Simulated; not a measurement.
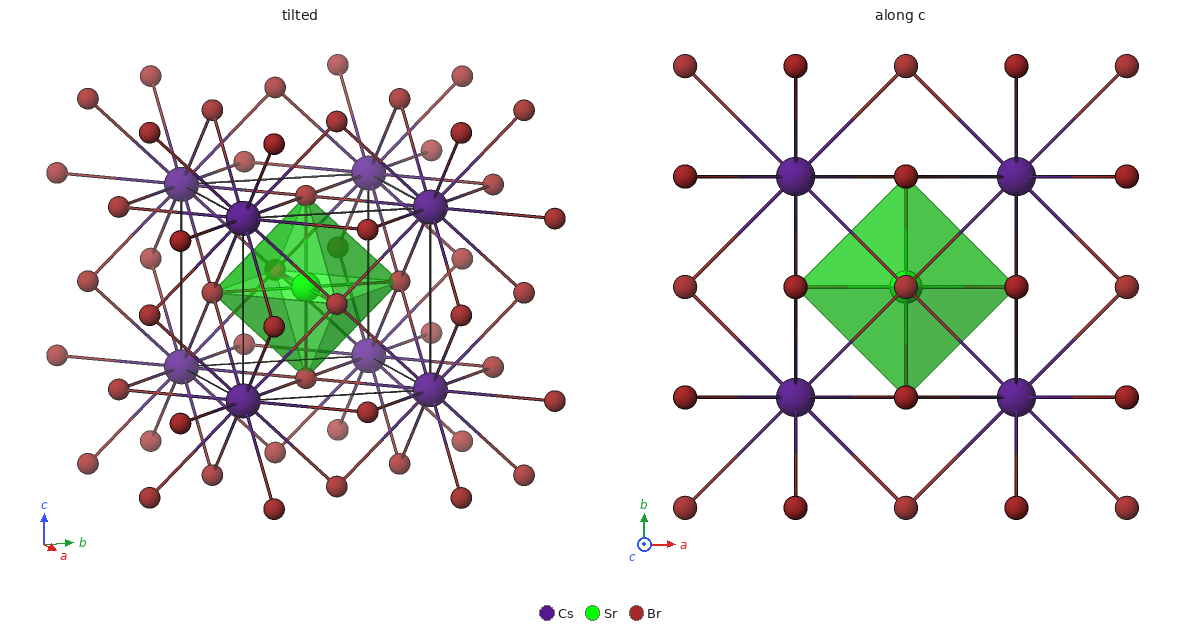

We look at a polyhedral model of the crystal slightly off an axis and along the c axis. Atoms at the boundary of the conventional unit cell (the box) are drawn once for each face, edge or corner they touch. A few atoms beyond the faces are included.

CsSrBr3, space group P4/mmm (No. 123), a = 6.262 Å, b = 6.262 Å, c = 5.897 Å, α = 90.00°, β = 90.00°, γ = 90.00°. The model was built from a structure type filled with these elements by a generator (whether the compound takes this form wasn't checked). The cell was then strained or its atoms displaced on purpose. The program was used for an electronic-structure calculation on it.

This one geometry was computed with an electronic-structure code (DFT, plane waves, PAW) at three levels of theory: PBE, HSE06 and r2SCAN. It was relaxed with r2SCAN and then strained.

Q: How does the band gap change with the level of theory?

A: PBE: a gap of 4.03 eV, indirect; r2SCAN: a gap of 4.70 eV, indirect; HSE06: a gap of 5.15 eV, indirect.

Q: Collect the results in a table.

A:
| level | cutoff (eV) | k-mesh of the run's cell | gap (eV) | pressure (GPa) |
| --- | --- | --- | --- | --- |
| PBE | 420 | 4×4×4 | 4.03 | -0.7 |
| HSE06 | 420 | 4×4×4 | 5.15 | -0.9 |
| r2SCAN | 500 | 4×4×4 | 4.70 | -1.2 |

Gaps are taken on the k-mesh, the band path or extra points of each run.

Wall time of the runs with 5 atoms in the input: PBE single point, 1.9 s; r2SCAN single point, 4.4 s; HSE06 single point, 78 s. They ran on 4 threads of Arm Neoverse V2. Launch command: `dft run input.yaml --threads 4 --pin off --max-ram 4608MiB --backend cpu --events-out ev --progress --plain --runs-dir out`. This isn't a like-for-like benchmark. The hosts were shared, and the program was a development build.
